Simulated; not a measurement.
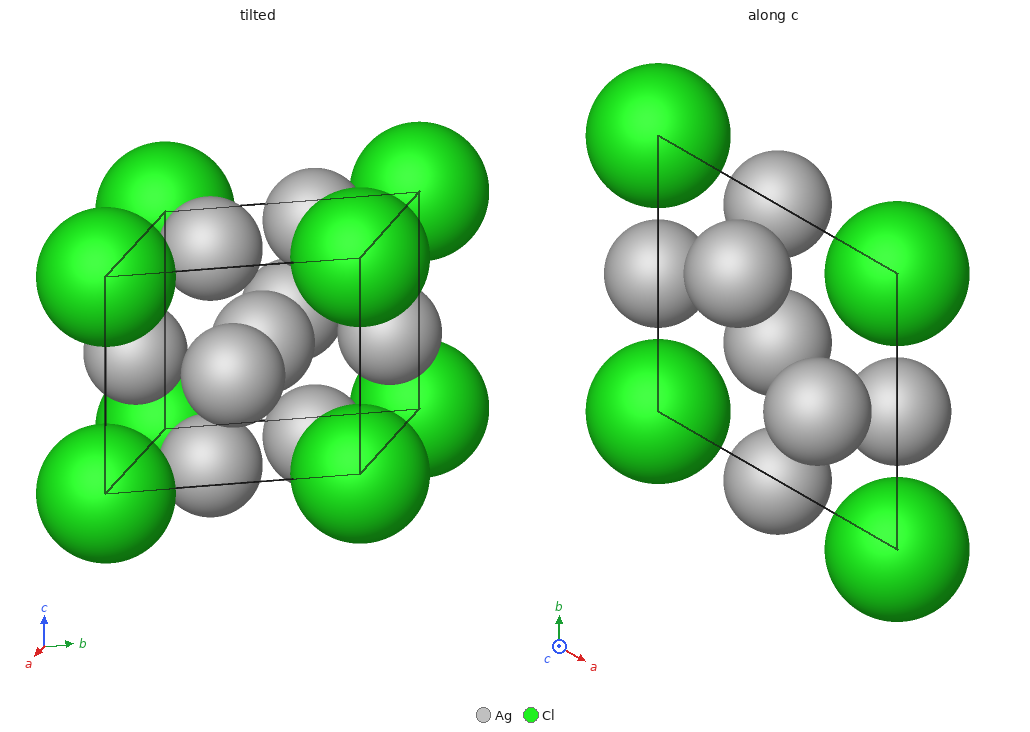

Drawn in the space-filling manner and seen slightly off an axis and along the c axis. The wireframe shows the conventional unit cell. Cell: a = 5.59 Å, b = 5.59 Å, c = 4.71 Å, α = 90.00°, β = 90.00°, γ = 120.00°.

Starting structure: a structure type filled with these elements by a generator (whether the compound takes this form wasn't checked). Earlier steps of the study may have refined or changed the cell and positions. It was run through an electronic-structure code as a DFT input.

> Describe the arrangement of the atoms.

It has the composition Ag5Cl. The atoms follow space group P6/mmm (No. 191); the Bravais lattice is primitive hexagonal. The structure type is CaCu₅ type. It has 6 atoms to the cell (5 Ag, 1 Cl).

The numbers come from DFT PBE, scalar-relativistic, plane waves, PAW, using plane-wave cutoff 420 eV, k-grid 12×12×8, Gaussian smearing of 0.1 eV, no spin polarisation.

> Does it come out as a metal, or with a gap?

No gap: in this calculation bands cross the Fermi level.

> Predict the Bader charges.

Ag +0.07 to +0.18 e; Cl -0.56 e.

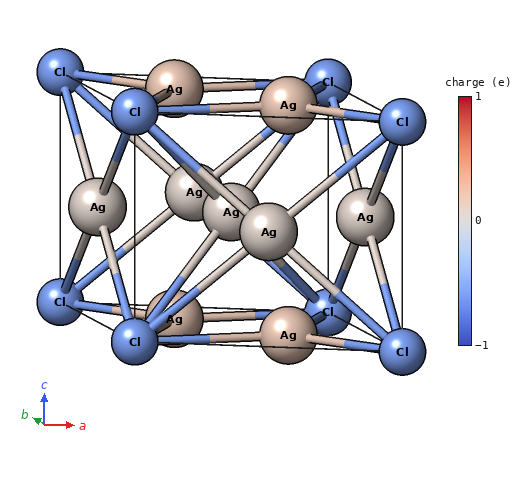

The atoms coloured by those charges. The run's cell of 6 atoms is drawn.

> Is this an equilibrium geometry for the method given?

Yes. All forces vanish to within 0.01 eV/Å. The pressure is 0.0 GPa, close to zero.

Run time: the PBE single point behind this (6 atoms in its input) took 2 min of wall time on one thread of Intel Xeon Platinum 8375C (Ice Lake), with a peak memory of 1.1 GiB. Launch command: `dft run input.yaml --threads 1 --pin off --max-ram 2048MiB --backend cpu --events-out ev --progress --plain --runs-dir out`. The host was shared with other jobs. The program was a development build.
